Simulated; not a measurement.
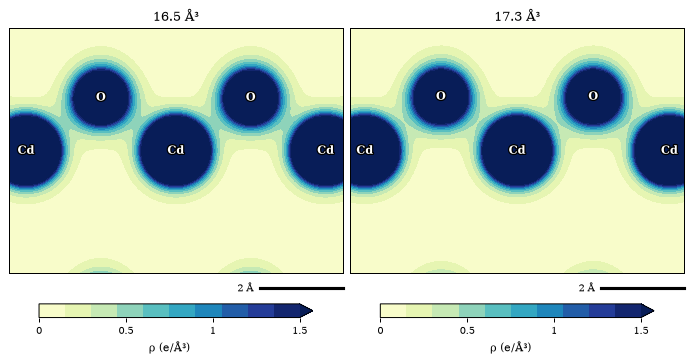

CdO. The valence electron density of cells scaled evenly to different volumes (given per atom above each panel), on the (101̄) plane of each (indices in the axes of the cell below), at one length scale and on one colour scale.

Level of theory: DFT, PBE, PAW with the program's default frozen-core files, scalar-relativistic.

The density is the valence pseudo-density of a PAW calculation; it isn't the true density close to the nuclei.

The largest cell:

```yaml
crystal:
  lattice:
    - [0.00000, 2.58830, 2.58830]
    - [2.58830, 0.00000, 2.58830]
    - [2.58830, 2.58830, 0.00000]
  atoms:
    - { symbol: Cd, position: [0.00000, 0.00000, 0.00000] }
    - { symbol: O, position: [0.25000, 0.25000, 0.25000] }
```

| volume (Å³/atom) | Cd–O contact in the plane (Å) | ρ at its midpoint (e/Å³) | pressure (GPa) | 
| --- | --- | --- | --- |
| 16.49 | 2.204 | 0.491 | 2.5 | 
| 16.92 | 2.223 | ? | ? | 
| 17.34 | 2.242 | 0.454 | −2.1 | 

### Estimate the missing row, and compare with the calculation.

Over the known rows ln ρ falls by 2.06 per Å of Cd–O distance (the line through the two), which gives 0.472 e/Å³ at 2.223 Å; the calculation gives 0.473 e/Å³. For the pressure, a straight line in volume between the neighbouring rows gives 0.2 GPa; the calculation gives 0.0.

Timing: 3 timed runs behind this (inputs of 2 atoms) needed 5.5 to 18 s of wall time each, on one thread of Arm Neoverse V2. Launch command: `dft run input.yaml --threads 1 --pin off --max-ram 2048MiB --backend cpu --events-out ev --progress --plain --runs-dir out`. The hosts were shared with other jobs. The program was a development build.
